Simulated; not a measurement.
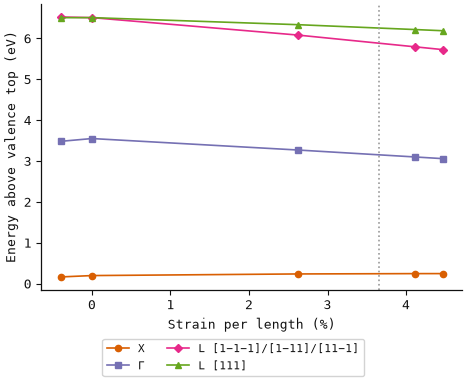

Lowest conduction level at each named k point, counted from the valence-band top at Γ. One run is left out (dotted line).

System: rocksalt LuN, space group Fm-3m (No. 225), 2 atoms in the primitive cell, relaxed with r2SCAN; unstrained, cubic a = 4.738 Å. The cell is strained biaxially in the (111) plane; the length along [111] is relaxed again with r2SCAN. Points keep the names of the unstrained cell; those that the strain makes unlike carry their directions on the cubic axes x, y, z. Level of theory: r2SCAN, built-in PAW set, no spin polarisation, no spin-orbit coupling, 10×10×10 k mesh, 500 eV cutoff, Fermi-Dirac smearing of 0.02 eV.

```
 strain  X (eV)  Γ (eV)  L [1−1−1]/[1−11]/[11−1] (eV)  L [111] (eV)
 −0.4 %    0.17    3.48                          6.53          6.51
    0 %    0.20    3.55                          6.51          6.51
+2.62 %    0.24    3.27                          6.08          6.34
+4.12 %    0.25    3.10                          5.80          6.22
+4.47 %    0.25    3.06                          5.73          6.19
```

**Fill in the row for +3.65 %.**

Fits through the other points give 0.25 eV at X, 3.17 eV at Γ, 5.89 eV at L [1−1−1]/[1−11]/[11−1] and 6.26 eV at L [111] (parabolas). The run itself gives 0.25, 3.16, 5.89 and 6.26 eV, within 0.01 eV of the estimates.

**How does the strain split the L points of the conduction band?**

Unstrained, the L points are equivalent. At +4.47 % the lowest conduction level is 5.73 eV at L [1−1−1]/[1−11]/[11−1] and 6.19 eV at L [111] above the valence top, a splitting of 0.46 eV, or 103 meV for each 1 % of strain on average.

The strain splits the threefold valence top at Γ, and levels count from its highest part. Spin-orbit coupling is left out, which matters for Lu. The PAW data sets were made with another functional. LDA, GGA and most meta-GGA functionals understate gaps. Semilocal functionals put the filled 4f levels of Lu too high. The cell was built by a generator and needn't be a form met in nature.

Timing: 6 timed runs behind this (r2SCAN single point; inputs of 2 atoms) needed 1.6 to 12 s of wall time each (median 4.8 s), on 2 to 4 threads of Intel Xeon Platinum 8559C (Emerald Rapids), where recorded. Launch command of the longest: `dft run input.yaml --threads 2 --pin off --max-ram 2211MiB --backend cpu --events-out ev --progress --plain --runs-dir out`. Some hosts were shared, so the times are rough. The program was a development build.
